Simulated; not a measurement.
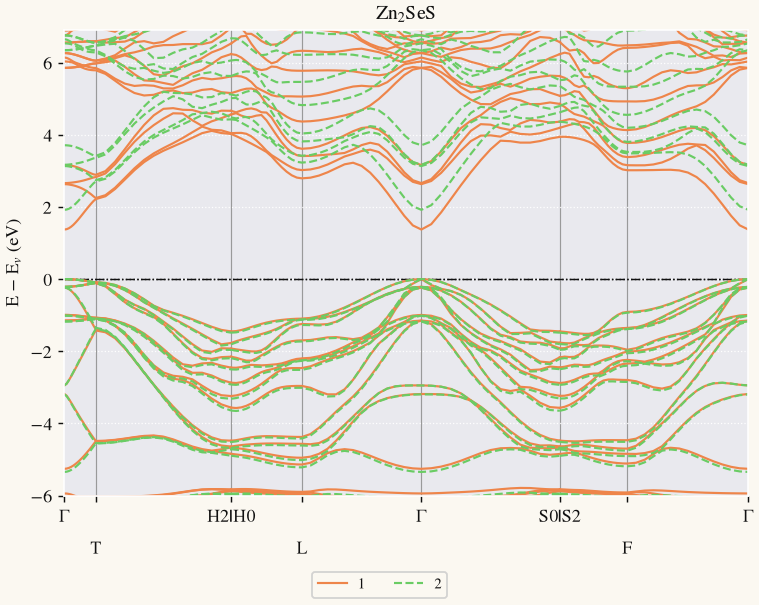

Band structures of Zn2SeS, space group R3m, 8 atoms in the cell, by two methods on the same cell. Each is counted from its own valence-band top.

**Which curve is which? The methods: r2SCAN, PBE.**

1 is PBE; 2 is r2SCAN. PBE gives a gap of 1.37 eV along the path and r2SCAN gives a gap of 1.92 eV along the path.

Settings. PBE: DFT PBE, scalar-relativistic, plane waves, PAW, no spin polarisation, 12×12×12 k mesh, 420 eV cutoff, Gaussian smearing of 0.02 eV. r2SCAN: DFT r2SCAN, scalar-relativistic, plane waves, PAW, no spin polarisation, 12×12×12 k mesh, 500 eV cutoff, Gaussian smearing of 0.02 eV.

The structure is an invented one, so it need not be a known or stable phase.

Run times: of two timed runs behind this (inputs of 8 atoms), the shorter took 7.4 min of wall time and the longer 12 min, on 4 threads of Intel Xeon at 2.5 GHz (Skylake/Cascade Lake). The hosts were shared with other jobs. The program was a development build.
